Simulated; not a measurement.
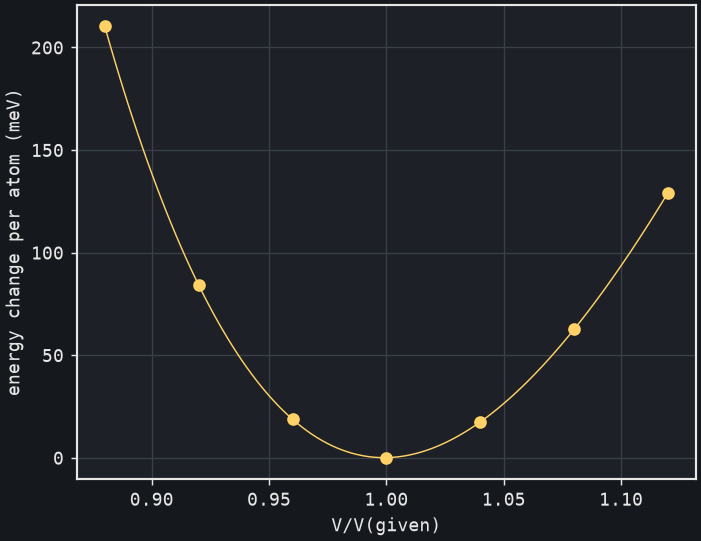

The plot gives the computed energy change per atom against V/V(given).

Method: plane-wave DFT, scalar-relativistic PAW made under PBE with cores redone for the functional, no dispersion; the given relaxed cell is scaled uniformly, energy at zero smearing counts from the unscaled cell, pressure at the given Fermi-Dirac smearing is positive in compression. Level: revPBE, no spin polarisation.

For which of these solids was it computed?
A. Rb, P6/mmm (No. 191), 99.9 Å³/atom
B. Pt, Im-3m (No. 229), 16.1 Å³/atom
C. La, Fd-3m (No. 227), 38.2 Å³/atom

B, Pt: energy change per atom from 0 meV to 210 meV, V0 16.03 Å³/atom, B0 225 GPa. The others give: La, energy change per atom from 0.00 meV to 83.15 meV, V0 37.95 Å³/atom, B0 39.8 GPa; Rb, energy change per atom from 0.00 meV to 12.43 meV, V0 99.72 Å³/atom, B0 2.34 GPa.

Cost: 21 timed runs behind this (revPBE equation of state) took 0.64 to 1.9 s of wall time each (median 1.2 s), on 2 threads of various AMD EPYC and Intel Xeon processors. The hosts were shared with other jobs. The program was a development build.
